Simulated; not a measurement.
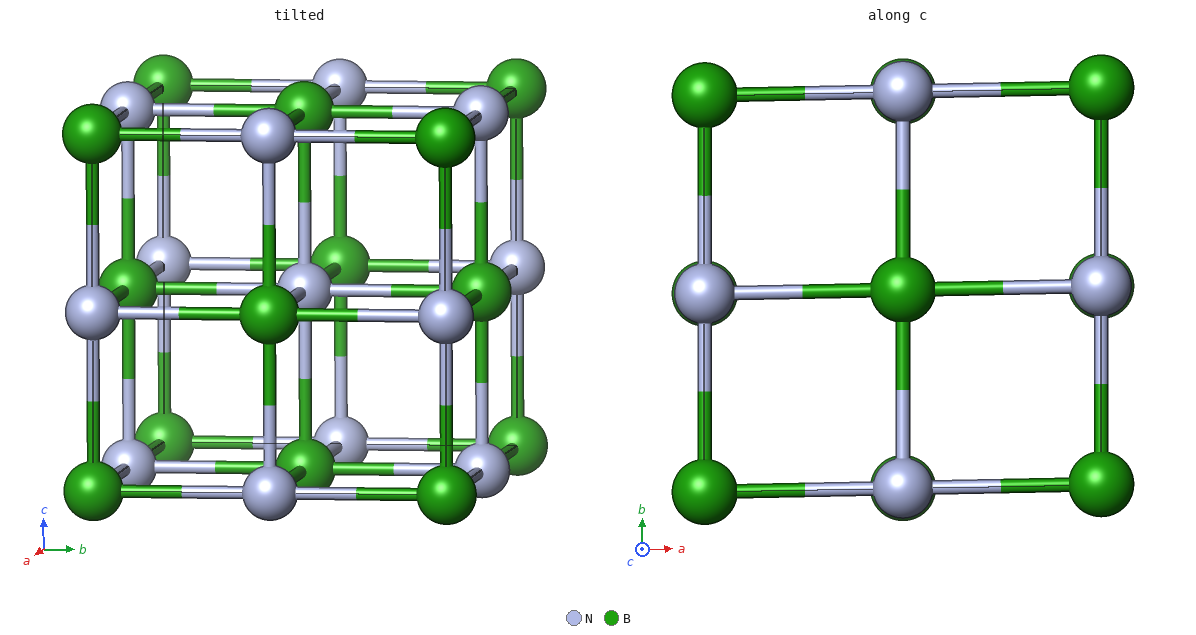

Ball-and-stick drawing of the structure, looking slightly off an axis and along the c axis. The edges of the drawn cell (a repeat of the simulation cell) are marked.

BN, a = 3.527 Å, b = 3.527 Å, c = 3.527 Å, α = 88.86°, β = 88.86°, γ = 88.86°. Strictly the space group is R-3m (No. 166, within 0.01 Å). It is a distorted form of a face-centred cubic structure, space group Fm-3m (No. 225) within 0.25 Å: rock salt (NaCl type). The model was built from a structure type filled with these elements by a generator (whether the compound takes this form wasn't checked). The cell was then strained or its atoms displaced on purpose. The program was used for an electronic-structure calculation on it.

This one geometry was computed with an electronic-structure code (DFT, plane waves, PAW) at three levels of theory: r2SCAN, HSE06 and PBE. It was relaxed with r2SCAN and then strained.

Which level gives the highest pressure at this volume, and what does that say about its equilibrium volume?

Answer. Highest: PBE (-6.9 GPa), which points to the largest equilibrium volume. Lowest, with the smallest volume: HSE06 (-19.2 GPa). Levels within 0.5 GPa of each other can't be told apart.

How does the band gap change with the level of theory?

Answer. PBE: a gap of 0.80 eV, indirect; r2SCAN: a gap of 0.92 eV, indirect; HSE06: a gap of 1.75 eV, indirect.

Collect the results in a table.

Answer.
| level | cutoff (eV) | k-mesh of the run's cell | gap (eV) | pressure (GPa) |
| --- | --- | --- | --- | --- |
| r2SCAN | 500 | 12×12×12 | 0.92 | -10.8 |
| HSE06 | 420 | 8×8×8 | 1.75 | -19.2 |
| PBE | 420 | 12×12×12 | 0.80 | -6.9 |

Gaps are taken on the k-mesh, the band path or extra points of each run.

Wall time of the runs with 2 atoms in the input: PBE single point, 1.3 s; r2SCAN single point, 2.2 s; HSE06 single point, 22 s. They ran on 4 threads of Arm Neoverse N1. Launch command: `dft run input.yaml --threads 4 --pin off --max-ram 4608MiB --backend cpu --events-out ev --progress --plain --runs-dir out`. The times give a sense of scale, and aren't a controlled comparison. The hosts were shared, and the program was a development build.
